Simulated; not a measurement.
HfSiO4

Input

```
crystal:
  lattice:
    - [5.1875320897, -1.8726440613, 0.0506656141]
    - [5.1875320897, 1.8726440613, 0.0506656141]
    - [-2.7119058065, 0.0, 6.8538669903]
  atoms:
    - { symbol: Hf, position: [0.8523383309, 0.8523383309, 0.8047613804] }
    - { symbol: Hf, position: [0.1476616691, 0.1476616691, 0.1952386196] }
    - { symbol: O, position: [0.3670207251, 0.3670207251, 0.3052821142] }
    - { symbol: O, position: [0.0762741095, 0.0762741095, 0.8996849085] }
    - { symbol: O, position: [0.9237258905, 0.9237258905, 0.1003150915] }
    - { symbol: O, position: [0.7176266032, 0.7176266032, 0.2311596962] }
    - { symbol: Si, position: [0.8987924915, 0.8987924915, 0.3220938278] }
    - { symbol: Si, position: [0.1012075085, 0.1012075085, 0.6779061722] }
    - { symbol: O, position: [0.2823733968, 0.2823733968, 0.7688403038] }
    - { symbol: O, position: [0.08093777, 0.08093777, 0.4287244855] }
    - { symbol: O, position: [0.91906223, 0.91906223, 0.5712755145] }
    - { symbol: O, position: [0.6329792749, 0.6329792749, 0.6947178858] }
kpoints:
  mp_grid: { grid: [8, 8, 4] }
  band_path:
    path:
      - [[0.0, 0.0, 0.0], [-0.2873892265385, 0.2873892265385, -3.813040546721e-18]]
      - [[-0.7126107734615, -0.2873892265385, 4.227482956457e-17], [-0.5, -0.5, 4.227482956457e-17], [0.0, 0.0, 0.0], [-0.5, -0.5, 0.5], [-0.7314958243802, -0.2685041756198, 0.5]]
      - [[-0.2685041756198, 0.2685041756198, 0.5], [7.419984812048e-19, 7.899239528211e-19, 0.5], [0.0, 0.0, 0.0]]
      - [[-0.5, -1.939245770607e-17, 0.5], [0.0, 0.0, 0.0], [-0.5, -2.785326808381e-17, 2.113741478229e-17]]
    npoints: 10
hamiltonian:
  xc: pbe
scf:
  occupations: { method: fermi_dirac, width: 0.02 }
  n_extra_bands: 7
output:
  forces: true
  stress: true
  eigenvalues: true
  write_density: true
  write_potential: true
  elf: true
  volumetric_format: npy
```

Below, planes, directions and counts refer to the conventional cell (a = 10.38 Å, b = 3.75 Å, c = 7.37 Å, α = 90.00°, β = 111.03°, γ = 90.00°).

Space group C2/m; a cell that goes back to a database of computed crystals (as listed there, or changed since), not necessarily the ambient phase; started from the anatase host prototype, which need not be the ambient phase; computed pressure about 6 GPa in this cell.

The calculation used DFT, PBE, plane waves, PAW.

In a PAW calculation such maps are meaningful between the atoms, not at the nuclei.

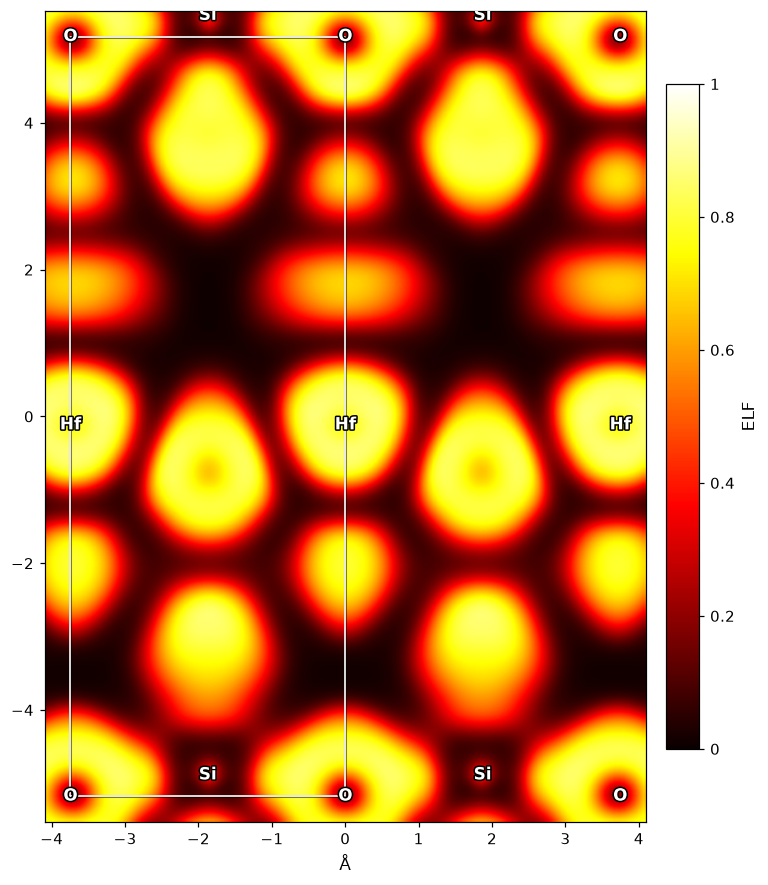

Figure 1. Electron localisation function on the (101̄) plane of the conventional cell.

### Interpret the plot.

- The plane passes through Hf, O and Si nuclei.
- Atoms just off the plane (Hf, 0.8 Å away and O, 0.3 Å away) can leave unmarked features too.
- Si–O (1.90 Å): the ELF peaks at about 0.85 between the atoms.
- The features right at Hf lie inside the PAW spheres, where the map follows smoothed inner orbitals and isn't to be read closely.

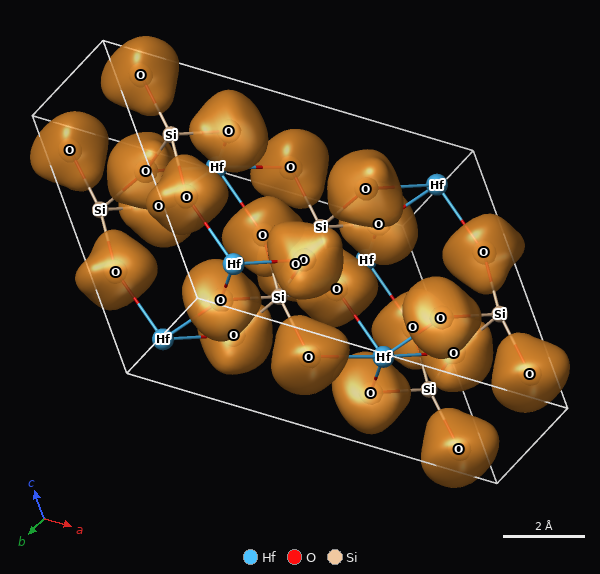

Figure 2. Isosurface of the electron localisation function at 0.6 (orange), seen at an oblique angle. Core shells and regions of very low density are left out. Sticks mark near contacts.

### What do the ELF domains correspond to?

The ELF exceeds this value in 16 regions on O in which the atom's valence shell and bonds are merged, counted in one cell of 24 atoms. Any copies at cell faces, edges or corners count once. Profiles from the grid: Si–O (1.74 Å): the ELF peaks at about 0.85 between the atoms. Hf–O (1.99 Å): the ELF peaks at about 0.85 in the valence shell of O, 0.6 Å from its nucleus, and drops to about 0.20 between the two atoms (no shared electron pair shows on this line).

### Does the calculation give a band gap?

It is gapped, with a Kohn–Sham gap of 4.3 eV on the k-point mesh, an upper bound to the gap of this method.

The PBE band structure behind this (12 atoms in its input) took 4.3 s on one NVIDIA H100 GPU, with 2 threads of AMD EPYC 7R13 (Zen 3). The machine was shared, so the time is rough. The program was a development build.
